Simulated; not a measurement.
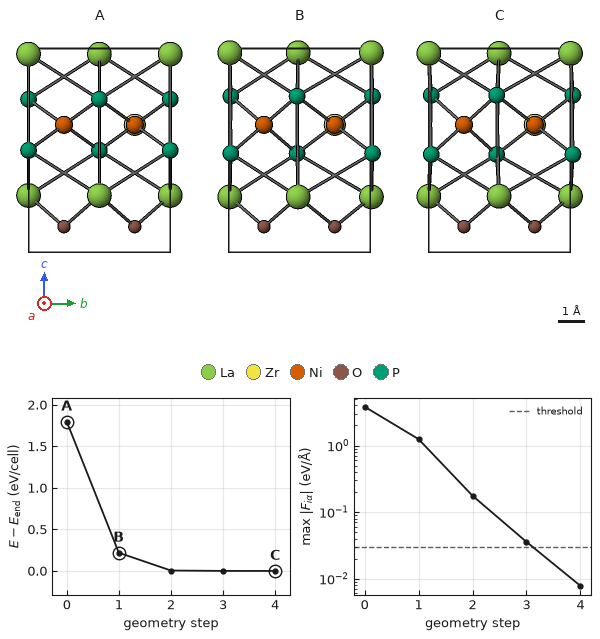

Frames of a relaxation of a defect cell of composition La$_{4}$ZrNi$_{3}$P$_{4}$O$_{4}$, marked on the history of the run. The picture is a ball-and-stick view of the cell of the calculation (origin shifted), seen along the a axis.

The calculation used DFT PBEsol, scalar-relativistic, plane waves, PAW.

The input:
```yaml
crystal:
  lattice:
    - [-3.9806027442, 3.9806027442, 0.0]
    - [-3.9806027442, -3.9806027442, 0.0]
    - [0.0, 0.0, 8.094430209]
  atoms:
    - { symbol: La, position: [0.75, 0.75, 0.1530309291] }
    - { symbol: La, position: [0.25, 0.25, 0.1530309291] }
    - { symbol: La, position: [0.25, 0.75, 0.8469690709] }
    - { symbol: La, position: [0.75, 0.25, 0.8469690709] }
    - { symbol: Zr, position: [0.5, 0.5, 0.5] }
    - { symbol: Ni, position: [1.0, 1.0, 0.5] }
    - { symbol: Ni, position: [0.5, 0.0, 0.5] }
    - { symbol: Ni, position: [0.0, 0.5, 0.5] }
    - { symbol: O, position: [0.5, 0.5, 0.0] }
    - { symbol: O, position: [0.0, 0.0, 0.0] }
    - { symbol: O, position: [0.5, 0.0, 0.0] }
    - { symbol: O, position: [0.0, 0.5, 0.0] }
    - { symbol: P, position: [0.25, 0.25, 0.6253960036] }
    - { symbol: P, position: [0.75, 0.75, 0.6253960036] }
    - { symbol: P, position: [0.75, 0.25, 0.3746039964] }
    - { symbol: P, position: [0.25, 0.75, 0.3746039964] }
basis:
  ecutwfc: 420
  xc_grid: 2
kpoints:
  mp_grid: { grid: [4, 4, 3], shift: [0.5, 0.5, 0.0] }
hamiltonian:
  xc: pbesol
scf:
  occupations: { method: gaussian, width: 0.05 }
output:
  forces: true
  stress: false
  eigenvalues: true
  write_density: true
  write_potential: true
  elf: true
  volumetric_format: npy
relax:
  adjacent_minimum: "off"
  f_tol: 0.03
  max_steps: 40
```

Command:
```bash
dft run input.yaml --threads 8 --pin off --max-ram 14336MiB --backend cpu --events-out ev --progress --plain --runs-dir out
```

Question: Describe the path.

Answer: The largest moves, 0.22 Å, are those of P13, P14, P15 and P16. P16 goes along [−1 1 −1]. Largest moves by element: P 0.22 Å, La 0.03 Å. Ni and O and Zr stay in place. The cell doesn't change. Among the contacts that change: Zr5–P13 2.234 → 2.445 Å, La1–P14 3.824 → 4.018 Å, La1–P15 3.338 → 3.167 Å, Ni7–P13 2.234 → 2.317 Å. Bond angles that change, for instance: P13–Ni6–P14 126.0° → 114.7°, P13–Ni7–P15 101.9° → 111.8°, P13–Ni7–P14 126.0° → 119.0°. Over 4 geometry steps the energy falls by 1.798 eV per cell of the calculation. The largest force component goes from 3.8 to 0.0078 eV/Å. From step 0 to 1: P atoms move most (0.18 Å), energy −1.579 eV per cell of the calculation. From step 1 to 4: La atoms move most (0.06 Å), energy −0.219 eV per cell of the calculation.

```tsv
step	E − E(0), meV/atom	largest force component, eV/Å
0	0.00	3.8261
1	-98.66	1.2466
2	-112.03	0.1760
3	-112.32	0.0357
4	-112.35	0.0078
```

Limits of the set-up: the periodic images lie only 5.6 Å apart, so the values are limited by the cell's size; an element that often carries a moment was run without spin polarisation.

Timing: the PBEsol relaxation behind this (16 atoms in its input) took 14 s on 8 threads of Intel Xeon Platinum 8375C (Ice Lake), with a peak memory of 1.2 GiB. The host was shared, so the time is rough. The program was a development build.
